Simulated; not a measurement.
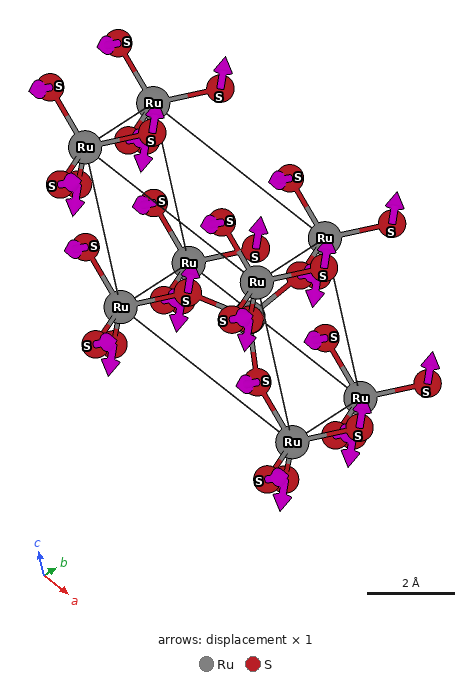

A relaxation of solid RuS2 (built on the SiO2-122 type type). The starting structure is drawn; purple arrows show the displacements (the part carried along by the change of the cell is left out), at their true length.

Style: ball-and-stick. Shown: the cell of the calculation, slightly off an axis.

Computed with DFT, PBEsol, plane waves, PAW. Set-up: plane-wave cutoff 420 eV; k-point mesh 6 × 6 × 6; occupations fermi dirac; smearing width 0.03 eV; no spin polarisation; cell and atoms relaxed; force threshold 0.01 eV/Å; at most 120 steps.

Atoms of which element are displaced furthest, and by how much?

Sulfur: up to 0.80 Å, against 0.00 Å for ruthenium.

What did the optimiser do to the structure, and how much energy did it gain?

The energy falls by 10645 meV per atom in 16 accepted moves (20 points after the start). The largest force component goes from 25 to 0.00081 eV/Å. Pressure: 329.65 GPa at the start and 0.00 GPa at the end. The line search rejected the trial step at point 14 of the run, counted from 0. At 3 points the geometry stayed and the basis and grid were re-selected for the new cell (energy shift of 19.8 meV per atom at most each time). The largest moves relative to the cell, 0.80 Å, are those of S atoms. Ru stays in place. The drawn cell changes as follows: a = b = c 5.054 → 6.155 Å (+21.8 %), α 121.4° → 132.7°, β 121.4° → 132.7°, γ 87.6° → 69.1°; the volume changes by +38.3 %. Among the contacts that change: S–S 2.616 → 3.566 Å, S–S 2.652 → 3.547 Å, Ru–S 1.609 → 2.180 Å. Bond angles that change, for instance: Ru–S–Ru 145.4° → 108.5°, S–Ru–S 110.9° → 108.9°. The space group stays I-42d (No. 122). The run took 78 s on 2 threads of Arm Neoverse V2, on a shared host, peak memory 0.42 GiB.
